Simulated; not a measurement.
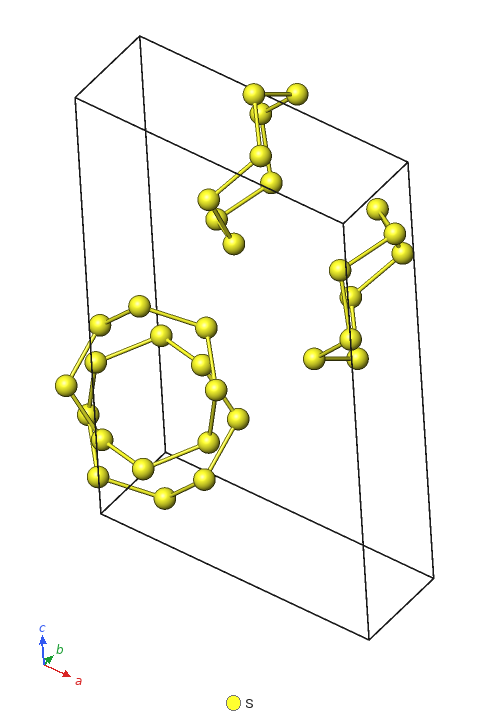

This ball-and-stick model is shown slightly off an axis. Lines trace the edges of the unit cell. Finite groups of bonded atoms are drawn whole.

Cell dimensions are a = 9.061 Å, b = 9.061 Å, c = 13.552 Å, α = 105.46°, β = 105.46°, γ = 101.70°.

Bond cut-offs: S–S up to 2.44 Å (cut-off distances).

The composition is S.

Which Bravais lattice does it have?

Answer. Face-centred orthorhombic.

What is S bonded to?

Answer. Two S in a bent arrangement at about 2.1 Å.

How do the bonded atoms link up through the crystal?

Answer. The bonds build separate S8 groups.

The cell started as a structure type known for this element. It was relaxed at fixed volume with DFT r2SCAN, scalar-relativistic, plane waves, PAW.

Time and hardware: the r2SCAN fixed-volume relaxation behind this needed 1.7 min of wall time on 16 threads of Intel Xeon 6975P-C (Granite Rapids). Shared host; development build.
